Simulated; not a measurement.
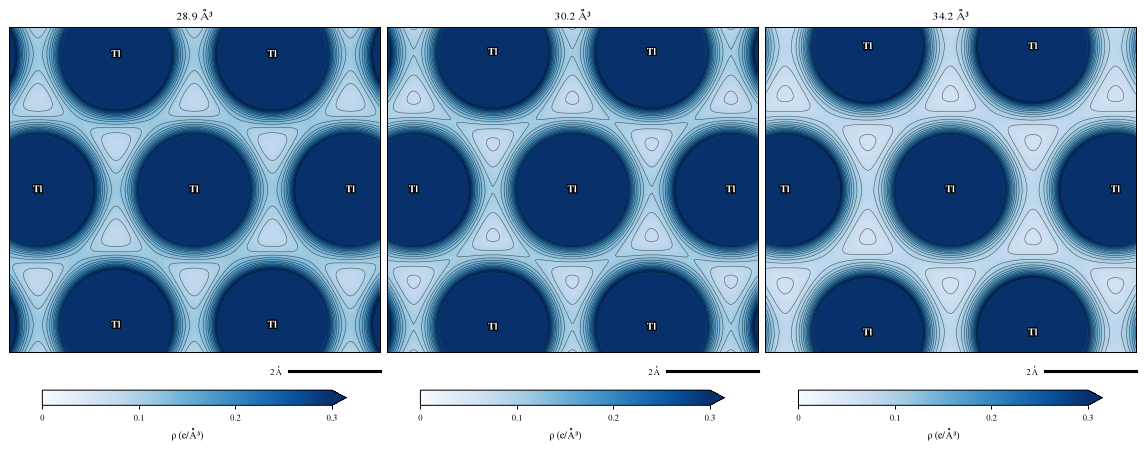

Tl. The valence electron density of cells scaled evenly to different volumes (given per atom above each panel), on the (010) plane of each (indices in the axes of the cell below), at one length scale and on one colour scale.

A generated structure, not necessarily the stable one; computed without spin polarisation.

Computed with DFT, revPBE, plane waves (420 eV) with PAW, scalar-relativistic.

The density is the valence pseudo-density of a PAW calculation; it isn't the true density close to the nuclei.

The largest cell:

```yaml
crystal:
  lattice:
    - [0.00000, 2.64050, 2.64050]
    - [2.64050, 0.00000, 2.64050]
    - [2.64050, 2.64050, 0.00000]
  atoms:
    - { symbol: Tl, position: [0.00000, 0.00000, 0.00000] }
```

| volume (Å³/atom) | Tl–Tl contact in the plane (Å) | ρ at its midpoint (e/Å³) | pressure (GPa) | 
| --- | --- | --- | --- |
| 28.93 | 3.446 | 0.114 | 3.9 | 
| 30.25 | 3.497 | 0.105 | 2.2 | 
| 34.19 | 3.643 | 0.083 | −0.8 | 
| 35.51 | 3.689 | ? | ? | 
| 36.82 | 3.734 | 0.073 | −1.8 | 

Q: Estimate the missing row, and compare with the calculation.

A: Over the known rows ln ρ falls by 1.56 per Å of Tl–Tl distance (a least-squares line), which gives 0.078 e/Å³ at 3.689 Å; the calculation gives 0.078 e/Å³. For the pressure, a straight line in volume between the neighbouring rows gives −1.3 GPa; the calculation gives −1.4.

Time and hardware: 5 timed runs behind this (revPBE equation of state) took 0.89 to 1.2 s of wall time each (median 1 s), on 2 threads (processor not recorded). The program was a development build.
